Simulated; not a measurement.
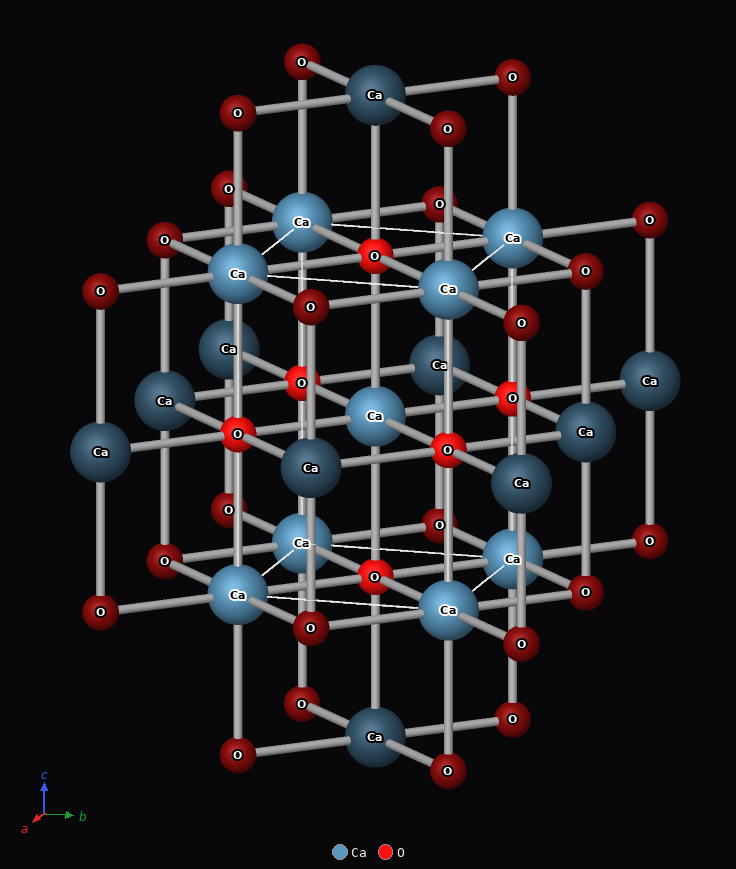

We look at a ball-and-stick model of the crystal slightly off an axis. The conventional unit cell is drawn as a box. The first bonded neighbours in the surrounding cells are also shown, in fainter colours.

CaO, space group I4/mmm (No. 139), a = 3.188 Å, b = 3.188 Å, c = 4.795 Å, α = 90.00°, β = 90.00°, γ = 90.00°. The structure comes from a structure type filled with these elements by a generator (whether the compound takes this form wasn't checked). The cell was then strained or its atoms displaced on purpose. An electronic-structure calculation with the program was run on it.

This one geometry was computed with an electronic-structure code (DFT, plane waves, PAW) at three levels of theory: PBE, r2SCAN and HSE06. It was relaxed with r2SCAN and then strained.

**Which level gives the highest pressure at this volume, and what does that say about its equilibrium volume?**

Highest: PBE (22.3 GPa), which points to the largest equilibrium volume. Lowest, with the smallest volume: r2SCAN (20.1 GPa) and HSE06 (20.1 GPa). Levels within 0.5 GPa of each other can't be told apart.

**How does the band gap change with the level of theory?**

PBE: a gap of 3.45 eV, indirect; r2SCAN: a gap of 4.00 eV, indirect; HSE06: a gap of 5.15 eV, indirect.

**Collect the results in a table.**

| level | cutoff (eV) | k-mesh of the run's cell | gap (eV) | pressure (GPa) |
| --- | --- | --- | --- | --- |
| PBE | 420 | 10×10×10 | 3.45 | 22.3 |
| r2SCAN | 500 | 10×10×10 | 4.00 | 20.1 |
| HSE06 | 420 | 6×6×6 | 5.15 | 20.1 |

Gaps are taken on the k-mesh, the band path or extra points of each run.

Wall time of the runs with 2 atoms in the input: PBE single point, 2 s; r2SCAN single point, 3.5 s; HSE06 single point, 37 s. They ran on 4 threads (processor not recorded). Launch command: `dft run input.yaml --threads 4 --pin off --max-ram 3686MiB --backend cpu --events-out ev --progress --plain --runs-dir out`. The times give a sense of scale, and aren't a controlled comparison. The program was a development build.
